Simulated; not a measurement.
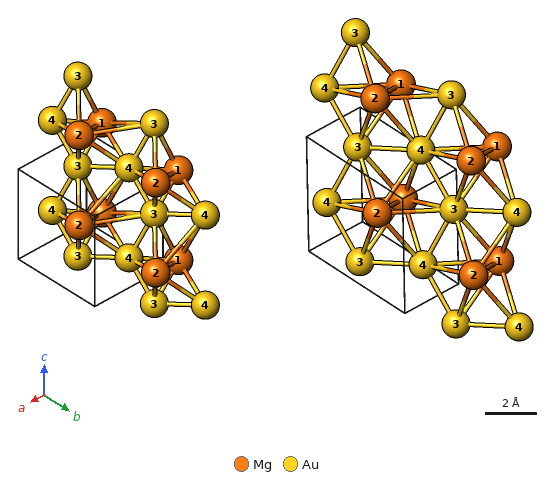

Two geometries of solid MgAu (built on the random type) (coarse preliminary run), drawn at one scale. One is the start of a relaxation, the other its converged end. The picture is a ball-and-stick view of the cell of the calculation, repeated 1 × 2 × 2 with one cell outlined, seen slightly off an axis.

All numbers below come from an electronic-structure code, DFT PBE, scalar-relativistic, plane waves, PAW. Set-up: plane-wave cutoff 420 eV; k-point mesh 2 × 6 × 6; occupations gaussian; smearing width 0.1 eV; no spin polarisation; cell and atoms relaxed; force threshold 0.04 eV/Å; at most 70 steps.

**Which of the two is the end point?**

The right one is the relaxed one. Case: random cell with space group Amm2 (No. 38). Over 13 accepted moves (16 points after the start) the energy falls by 4720 meV per atom. Largest force component: 13 eV/Å at the start, 0.018 eV/Å at the end. The pressure goes from 119.30 to 0.04 GPa. The line search rejected the trial step at point 9 of the run, counted from 0. The SCF was repeated twice at an unchanged geometry on a basis and grid sized afresh for the cell, which shifted the energy by 51.4 meV per atom at most. The largest moves relative to the cell, 0.58 Å, are those of Mg1 and Mg2. Mg2 goes along [1 1 1]. Largest moves by element: Mg 0.58 Å, Au 0.39 Å. The drawn cell changes as follows: a 7.494 → 5.903 Å (−21.2 %), b = c 3.634 → 4.617 Å (+27.0 %), α 117.2° → 119.6°; the volume changes by +24.3 %. Near-neighbour distances that change, for instance: Mg1–Mg2 4.996 → 3.064 Å, Mg1–Au3 2.055 → 3.033 Å, Au3–Au4 2.068 → 2.672 Å, Au3–Au4 (another image) 2.157 → 2.671 Å. The space group (tolerance 0.01 Å) goes from Amm2 (No. 38) to Cmmm (No. 65). Cost: 3.8 min on 1 thread of Intel(R) Xeon(R) Platinum 8259CL CPU @ 2.50GHz (Skylake/Cascade Lake), on a shared host, peak memory 0.44 GiB.

Limits of the set-up: the k-point mesh is coarse for a cell with partly filled bands.
